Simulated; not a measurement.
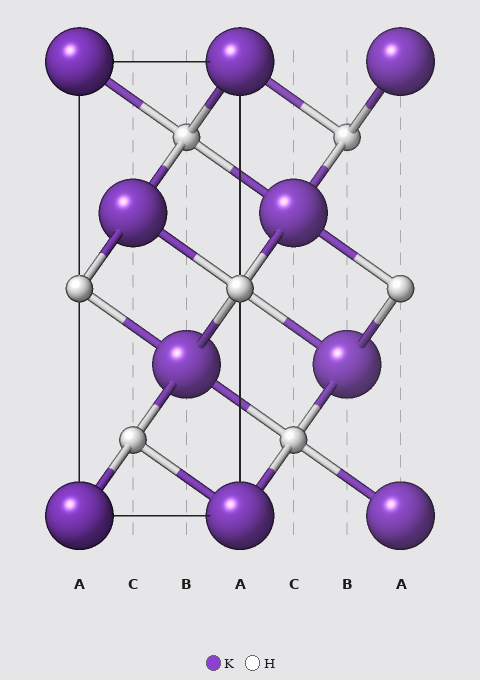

The picture looks along a close-packed row of the hexagonal mesh; [111] points upwards. The dashed lines mark the three columns A (0, 0), B (1/3, 2/3) and C (2/3, 1/3). The box is the hexagonal cell of the face-centred cubic lattice. The sequence starts with the first layer at or above the cell's origin.

System KH; source of the atomic positions: the end point of a relaxation with the program, DFT PBE, scalar-relativistic, plane waves, PAW; the starting structure was generated, so it need not be a known form of this composition.

Question: List the layers of one repeat.

Answer: K(A) – H(C) – K(B) – H(A) – K(C) – H(B) (six layers in 9.87 Å).

Question: How are the H layers alone stacked?

Answer: H layers alone: CAB, the cubic close-packed type.

Question: Which positions between or in the H layers do the other atoms fill?

Answer: K: three octahedral sites, counted in one hexagonal cell.

Heights of the layers:

```
layer  atoms (column)  height (Å)  to next (Å)
    1            K(A)        0.00         1.65
    2            H(C)        1.65         1.64
    3            K(B)        3.29         1.65
    4            H(A)        4.94         1.65
    5            K(C)        6.58         1.64
    6            H(B)        8.23         1.65
```

A run of the PBE cell relaxation behind this (6 atoms in its input) needed 9.6 s on one thread of Intel Xeon 6975P-C (Granite Rapids). Command: `dft run input.yaml --threads 1 --pin off --max-ram 2560MiB --backend cpu --events-out ev --progress --plain --runs-dir out`. The host was shared with other jobs. The program was a development build.
